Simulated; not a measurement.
## Nb$_{2}$O$_{5}$: a changed input and its effect

System: Nb$_{2}$O$_{5}$ (P6/mmm, 7 atoms in the cell).
Method of the first run: DFT, PBE, plane waves, PAW, no spin polarisation.

The structure was made by a generator, so it may or may not be a known phase. Text and figures count atoms from 1; the logs count them from 0 in places.

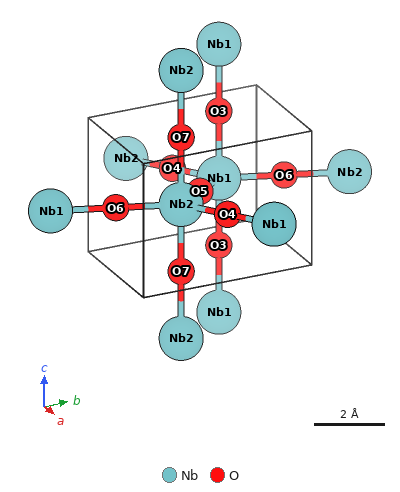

Fig. 1: The structure as given in the input (ball-and-stick view of the cell of the calculation, seen slightly off an axis; bonded neighbours outside the cell are drawn too; atoms are numbered from 1 in the order of the input). An atom can appear more than once, as a periodic image. Near neighbours in the periodic cell (some may lie outside the picture): Nb has 5 O at 1.93 to 1.96 Å; O has 2 Nb at 1.93 to 1.96 Å.

### The input, the first run
```yaml
crystal:
  lattice:
    - [6.685691479, 2.92e-08, 0.0]
    - [-3.3428457648, 5.7899786481, 0.0]
    - [0.0, 0.0, 3.9278867537]
  atoms:
    - { symbol: Nb, position: [0.3333333333, 0.6666666667, 0.5] }
    - { symbol: Nb, position: [0.6666666667, 0.3333333333, 0.5] }
    - { symbol: O, position: [0.3333333333, 0.6666666667, 0.0] }
    - { symbol: O, position: [0.0, 0.5, 0.5] }
    - { symbol: O, position: [0.5, 0.5, 0.5] }
    - { symbol: O, position: [0.5, 0.0, 0.5] }
    - { symbol: O, position: [0.6666666667, 0.3333333333, 0.0] }
basis:
  ecutwfc: 420
kpoints:
  mp_grid: { grid: [6, 6, 8] }
hamiltonian:
  xc: pbe
scf:
  occupations: { method: gaussian, width: 0.02 }
  algorithm: density_mixing
  n_extra_bands: 2
output:
  forces: true
  eigenvalues: true
  stress: true
```

Launched with:
```bash
dft run input.yaml --threads 4 --pin off --max-ram 8192MiB --backend cpu --events-out ev --progress --plain --runs-dir out
```

Hardware: 4 threads of Arm Neoverse V2, 24 GiB of memory available, shared host.

### Output, shortened to warnings, some set-up lines, iterations and results (the first run)
```
Basis set: ecut = 420 eV, 3013 PW (Γ), exchange–correlation on 90×90×54 points (8 copies of the dense FFT grid, shifted against one another)
Symmetry: 24 space group operations
k-points: 35 of 288
Initial density: superposition of atomic densities (neutral atoms: chi_scale 0, normalization atom), corrected by the library's trained network
[...]
SCF iter   1: F=—  HF=-11947.491011 eV  |F-HF|=—  |Δ(HF+E_count)|=         —  Δρ=3.07e-3  dr2=7.37e-3  ethr=1.77e-3  ⟨swp⟩=5.4  Hψ=4226  notcnv=0
SCF iter   2: F=—  HF=-11947.493343 eV  |F-HF|=—  |Δ(HF+E_count)|=   2.33e-3  Δρ=1.62e-3  dr2=2.14e-3  ethr=1.32e-5  ⟨swp⟩=2.0  Hψ=2311  notcnv=0
SCF iter   3: F=—  HF=-11947.494246 eV  |F-HF|=—  |Δ(HF+E_count)|=   9.03e-4  Δρ=8.41e-4  dr2=8.26e-4  ethr=3.83e-6  ⟨swp⟩=2.1  Hψ=1641  notcnv=0
SCF iter   4: F=—  HF=-11947.494623 eV  |F-HF|=—  |Δ(HF+E_count)|=   3.77e-4  Δρ=1.55e-4  dr2=6.07e-5  ethr=1.47e-6  ⟨swp⟩=2.0  Hψ=1622  notcnv=0
SCF iter   5: F=—  HF=-11947.495255 eV  |F-HF|=—  |Δ(HF+E_count)|=   6.32e-4  Δρ=1.46e-4  dr2=3.08e-5  ethr=1.08e-7  ⟨swp⟩=2.0  Hψ=1575  notcnv=0
SCF iter   6: F=—  HF=-11947.495250 eV  |F-HF|=—  |Δ(HF+E_count)|=   4.92e-6  Δρ=4.44e-5  dr2=3.05e-6  ethr=5.50e-8  ⟨swp⟩=2.0  Hψ=1749  notcnv=0
SCF iter   7: F=—  HF=-11947.495250 eV  |F-HF|=—  |Δ(HF+E_count)|=   3.31e-7  Δρ=8.73e-6  dr2=2.06e-7  ethr=5.44e-9  ⟨swp⟩=2.0  Hψ=1540  notcnv=0
SCF iter   8: F=-11947.495250 eV  HF=-11947.495250 eV  |F-HF|=2.10e-9  |Δ(HF+E_count)|=   2.68e-8  Δρ=1.73e-6  dr2=9.66e-9  ethr=1.79e-10  ⟨swp⟩=4.0  Hψ=3749  notcnv=0
SCF 1 converged in 8 iterations: F = -11947.495250 eV  dr2 = 9.66e-9
SCF converged after 8 iterations
Free energy (F): -11947.495250 eV
Harris-Foulkes:  -11947.495250 eV  (|F-HF|=2.10e-9)
Internal energy: -11947.495250 eV  (E = F + TS)
E sigma→0 (E₀):  -11947.495250 eV
Fermi energy:    2.886676 eV
--- Per-component energies (eV) ---
  E_band       = -727.550918
  E_kinetic    = 1652.710181
  E_local      = -6951.064133  (includes V_loc(G=0)·N_el)
  E_nonlocal   = 468.546088
  E_hartree    = 2690.639918
  E_xc         = -715.910559
  E_vxc        = -890.530711  (∫ρ·V_xc dr)
  E_paw        = -6933.026593  (= ΣΔE_a)
  E_vpaw       = -388.498594  (= ΣTr[D̂ρ^β])
  E_aug_tail   = 0.012083  (compensation charges beyond the density's cutoff)
  E_ewald      = -2159.402235
  E_smearing   = -0.000000  (= −TS)
  E_closure    = 0.000000  (closes the sum)
  Σ components = -11947.495250   (vs F -11947.495250, Δ=0.00e0)
--- Forces (eV/Å), atoms counted from 1 ---
  atom   1  Nb     0.00000000    -0.00000000    -0.00000000
  atom   2  Nb    -0.00000000     0.00000000     0.00000000
  atom   3  O      0.00000000     0.00000000    -0.00000000
  atom   4  O      0.00000000     0.00000000     0.00000000
  atom   5  O      0.00000000     0.00000000     0.00000000
  atom   6  O     -0.00000000    -0.00000000     0.00000000
  atom   7  O     -0.00000000    -0.00000000     0.00000000
  max |Σ_I F_I| component: 1.39e-17 eV/Å
--- Stress (GPa, compression-positive) ---
       -3.597467       0.000000       0.000000
        0.000000      -3.597467       0.000000
        0.000000       0.000000      -3.615422
  P = ⅓ Tr σ = -3.6035 GPa (-36.035 kbar)
```

The input of the second run differs as follows (lines with − go, lines with + come):
```diff
-    - [6.685691479, 2.92e-08, 0.0]
-    - [-3.3428457648, 5.7899786481, 0.0]
-    - [0.0, 0.0, 3.9278867537]
+    - [6.309305964, 2.76e-08, 0.0]
+    - [-3.1546530059, 5.4640192313, 0.0]
+    - [0.0, 0.0, 3.768199532]
-  algorithm: density_mixing
-  n_extra_bands: 2
+  eigensolver: { kind: davidson }
+  mixing: { algorithm: anderson, beta: 0.3 }
```

How does the second run compare with the first run?

With the same functional and potentials, the second run lies 146.6 meV per atom higher. The gap on the mesh goes from 1.75 to 2.13 eV. The pressure goes from −3.60 to 21.76 GPa. The volume per atom goes from 21.72 to 18.56 Å³. The SCF takes 12 iterations against 8. The plane waves at Γ go from 3013 to 2569. On the same kind of shared host the second run took about 1.9 times as long.

### Output, shortened to warnings, some set-up lines, iterations and results (the second run)
```
Basis set: ecut = 420 eV, 2569 PW (Γ), exchange–correlation on 90×90×54 points (8 copies of the dense FFT grid, shifted against one another)
Symmetry: 24 space group operations
k-points: 35 of 288
Initial density: superposition of atomic densities (neutral atoms: chi_scale 0, normalization atom), corrected by the library's trained network
[...]
SCF iter   1: F=—  HF=-11946.462810 eV  |F-HF|=—  |Δ(HF+E_count)|=         —  Δρ=4.93e-3  dr2=2.23e-2  ethr=1.77e-3  ⟨swp⟩=9.0  Hψ=5760  notcnv=0
SCF iter   2: F=—  HF=-11946.464822 eV  |F-HF|=—  |Δ(HF+E_count)|=   2.01e-3  Δρ=2.72e-3  dr2=6.50e-3  ethr=3.98e-5  ⟨swp⟩=5.5  Hψ=3474  notcnv=0  defer=14  κ⁻¹=1.0e0(r=1)
SCF iter   3: F=—  HF=-11946.466527 eV  |F-HF|=—  |Δ(HF+E_count)|=   1.70e-3  Δρ=1.67e-3  dr2=3.12e-3  ethr=1.16e-5  ⟨swp⟩=2.2  Hψ=2247  notcnv=0  κ⁻¹=1.8e-2(r=2)
SCF iter   4: F=—  HF=-11946.468473 eV  |F-HF|=—  |Δ(HF+E_count)|=   1.95e-3  Δρ=4.77e-4  dr2=8.91e-4  ethr=5.58e-6  ⟨swp⟩=3.2  Hψ=2358  notcnv=0  defer=1  κ⁻¹=1.8e-3(r=3)
SCF iter   5: F=—  HF=-11946.468886 eV  |F-HF|=—  |Δ(HF+E_count)|=   4.12e-4  Δρ=4.54e-4  dr2=3.10e-4  ethr=1.59e-6  ⟨swp⟩=3.0  Hψ=2358  notcnv=0  κ⁻¹=1.9e-4(r=4)
SCF iter   6: F=—  HF=-11946.468779 eV  |F-HF|=—  |Δ(HF+E_count)|=   1.07e-4  Δρ=2.42e-4  dr2=3.78e-5  ethr=5.54e-7  ⟨swp⟩=3.1  Hψ=2436  notcnv=0  κ⁻¹=9.7e-6(r=5)
SCF iter   7: F=—  HF=-11946.469317 eV  |F-HF|=—  |Δ(HF+E_count)|=   5.38e-4  Δρ=9.58e-5  dr2=8.75e-6  ethr=6.74e-8  ⟨swp⟩=3.3  Hψ=2687  notcnv=0  κ⁻¹=8.8e-6(r=6)
SCF iter   8: F=—  HF=-11946.469309 eV  |F-HF|=—  |Δ(HF+E_count)|=   7.53e-6  Δρ=5.40e-5  dr2=3.17e-6  ethr=1.56e-8  ⟨swp⟩=3.3  Hψ=2651  notcnv=0  κ⁻¹=3.2e-6(r=7)
SCF iter   9: F=—  HF=-11946.469305 eV  |F-HF|=—  |Δ(HF+E_count)|=   4.16e-6  Δρ=3.43e-5  dr2=1.10e-6  ethr=5.66e-9  ⟨swp⟩=3.9  Hψ=2644  notcnv=0  κ⁻¹=7.7e-6(r=7)
SCF iter  10: F=—  HF=-11946.469304 eV  |F-HF|=—  |Δ(HF+E_count)|=   1.10e-6  Δρ=1.32e-5  dr2=1.73e-7  ethr=1.97e-9  ⟨swp⟩=3.8  Hψ=2586  notcnv=0  κ⁻¹=1.4e-6(r=7)
SCF iter  11: F=—  HF=-11946.469303 eV  |F-HF|=—  |Δ(HF+E_count)|=   6.20e-7  Δρ=1.65e-5  dr2=2.21e-7  ethr=3.08e-10  ⟨swp⟩=4.1  Hψ=2804  notcnv=0  κ⁻¹=6.0e-6(r=7)
SCF iter  12: F=-11946.469303 eV  HF=-11946.469303 eV  |F-HF|=2.09e-8  |Δ(HF+E_count)|=   1.44e-7  Δρ=2.68e-6  dr2=6.33e-9  ethr=1.12e-11  ⟨swp⟩=3.2  Hψ=5223  notcnv=0
SCF 1 converged in 12 iterations: F = -11946.469303 eV  dr2 = 6.33e-9
  Residual-converged pass: ⟨swp⟩=2.0  Hψ=1899  notcnv=0  max |occ|·‖R‖ = 6.6e-6 eV (tolerance 6.7e-6 eV)  dr2=6.61e-9  dr2_onsite=1.99e-9  max |Δocc| = 0.0e0
SCF converged after 12 iterations
Stability not checked: this state was not tested for a lower state beside it, because the mixer in use, unlike msr1, does not test its closes by its own steps (another_mixer; see scf.mixing.algorithm and scf.lower_state_search)
Free energy (F): -11946.469303 eV
Harris-Foulkes:  -11946.469303 eV  (|F-HF|=2.09e-8)
Internal energy: -11946.469303 eV  (E = F + TS)
E sigma→0 (E₀):  -11946.469303 eV
Fermi energy:    4.567410 eV
--- Per-component energies (eV) ---
  E_band       = -648.227946
  E_kinetic    = 1686.888176
  E_local      = -6789.736416  (includes V_loc(G=0)·N_el)
  E_nonlocal   = 472.002029
  E_hartree    = 2639.429767
  E_xc         = -724.251993
  E_vxc        = -901.716653  (∫ρ·V_xc dr)
  E_paw        = -6937.555677  (= ΣΔE_a)
  E_vpaw       = -394.534914  (= ΣTr[D̂ρ^β])
  E_aug_tail   = 0.012661  (compensation charges beyond the density's cutoff)
  E_ewald      = -2293.257851
  E_smearing   = -0.000000  (= −TS)
  E_closure    = 0.000000  (closes the sum)
  Σ components = -11946.469303   (vs F -11946.469303, Δ=0.00e0)
--- Forces (eV/Å), atoms counted from 1 ---
  atom   1  Nb     0.00000000    -0.00000000     0.00000000
  atom   2  Nb    -0.00000000     0.00000000     0.00000000
  atom   3  O      0.00000000    -0.00000000     0.00000000
  atom   4  O     -0.00000000     0.00000000     0.00000000
  atom   5  O     -0.00000000     0.00000000     0.00000000
  atom   6  O      0.00000000    -0.00000000     0.00000000
  atom   7  O     -0.00000000     0.00000000     0.00000000
  max |Σ_I F_I| component: 1.16e-17 eV/Å
--- Stress (GPa, compression-positive) ---
       21.762005       0.000000       0.000000
        0.000000      21.762005       0.000000
        0.000000       0.000000      21.765100
  P = ⅓ Tr σ = 21.7630 GPa (217.630 kbar)
```

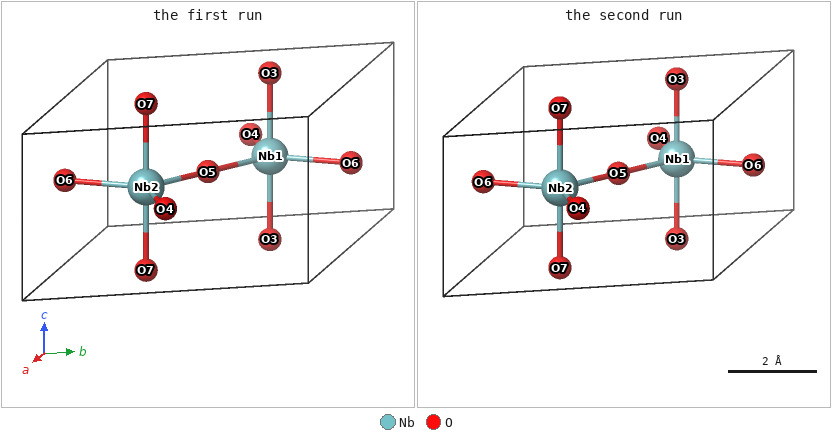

Fig. 2: The two input geometries at one scale (ball-and-stick view of the cell of the calculation, seen slightly off an axis). The atoms keep their places relative to the cell (all moves are under 0.005 Å). The volume changes by −14.6 %, with a = b 6.686 → 6.309 Å (−5.6 %), c 3.928 → 3.768 Å (−4.1 %). Among the contacts that change: Nb1–O4 1.930 → 1.821 Å, Nb1–O3 1.964 → 1.884 Å.

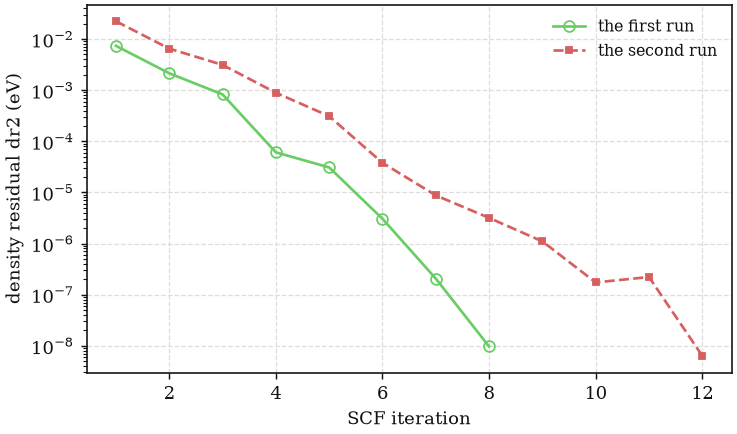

Fig. 3: Convergence of the two runs: density residual dr2 against the SCF iteration. The first run takes 8 iterations in all, and the second run takes 12.

### The two runs side by side

```csv
quantity,the first run,the second run
outcome,converged,converged
free energy per atom (eV),−1706.7850,−1706.6385
gap on the mesh (eV),1.75,2.13
pressure (GPa),−3.60,21.76
volume per atom (Å³),21.72,18.56
largest force (eV/Å),0.000,0.000
SCF iterations,8,12
irreducible k-points,35,35
plane waves at Γ,3013,2569
wall time (shared host),2.3 s,4.3 s
```

For the second run: The cell is under a pressure of 22 GPa at this level, so it is not at its equilibrium volume.
